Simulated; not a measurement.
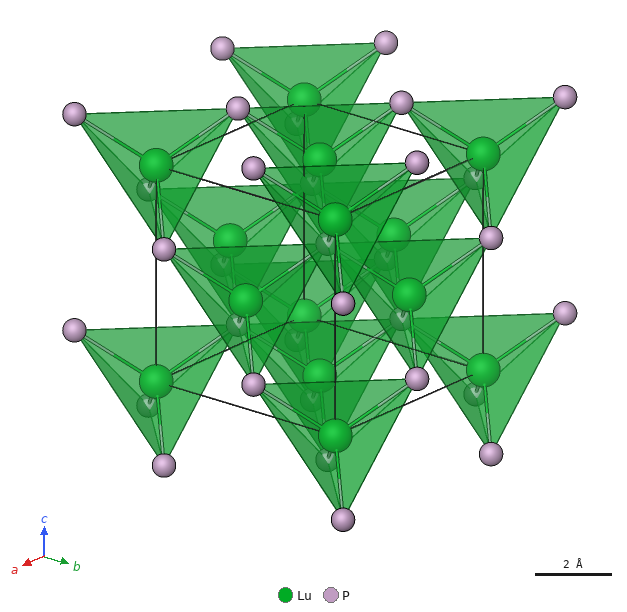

Figure: polyhedral view from a general direction. The parallelepiped is the conventional unit cell. A few atoms beyond the faces are included.

LuP, space group F-43m (No. 216), a = 6.12 Å, b = 6.12 Å, c = 6.12 Å, α = 90.00°, β = 90.00°, γ = 90.00°.

All computed values are from DFT, PBE, plane waves, PAW. Settings: E_cut = 420 eV, k-points about 0.22 Å⁻¹ apart, Fermi-Dirac smearing of 0.02 eV, no spin polarisation.

Question: Does it come out as a metal, or with a gap?

Answer: A semiconductor at this level, with a gap of 1.66 eV, direct.

Question: State the hydrostatic pressure.

Answer: The computed pressure is 1.3 GPa (compressed: it would expand).

Starting structure: a structure type filled with these elements by a generator (whether the compound takes this form wasn't checked). The cell was then strained or its atoms displaced on purpose. An electronic-structure calculation with the program was run on it.

Timing: the PBE single point behind this (2 atoms in its input) took 1.4 s (wall time) on 4 threads (processor not recorded). The program was a development build.
